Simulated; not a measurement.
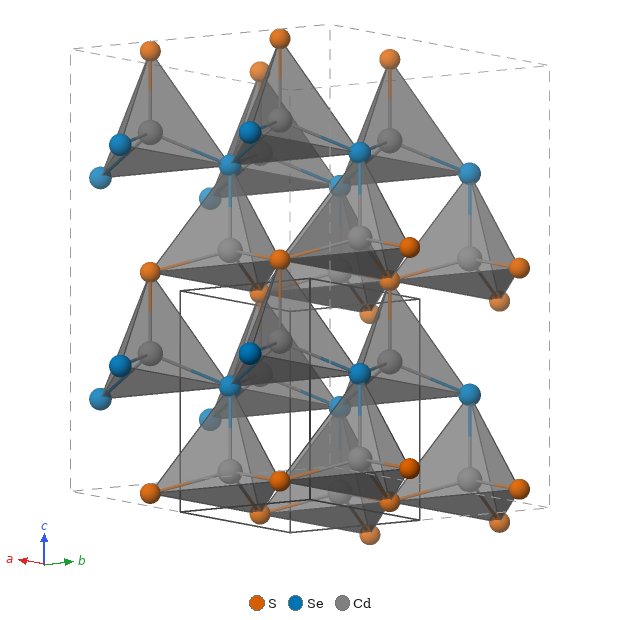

Polyhedra are drawn about Cd (bonds: Cd–S below 2.9 Å and Cd–Se below 3 Å); other atoms are plain spheres.

Cd₂SeS (space group P3m1, No. 156). Coordinates: the input geometry of an electronic-structure calculation (not necessarily at equilibrium); the starting structure was generated, so it need not be a known form of this composition.

Sharing among the drawn polyhedra:

```json
{"site": "Cd(1b)", "polyhedron": "CdS3Se tetrahedron", "corner-sharing neighbours": "12", "edge-sharing": "0", "face-sharing": "0", "bond (Å)": "2.57–2.66"}
{"site": "Cd(1c)", "polyhedron": "CdSSe3 tetrahedron", "corner-sharing neighbours": "12", "edge-sharing": "0", "face-sharing": "0", "bond (Å)": "2.55–2.63"}
```

They form a three-dimensional framework of corner-sharing tetrahedra.

Cost: the PBE single point behind this (4 atoms in its input) took 4.3 s on 4 threads of Arm Neoverse N1, with a peak memory of 0.48 GiB. The host was shared, and the program was a development build.
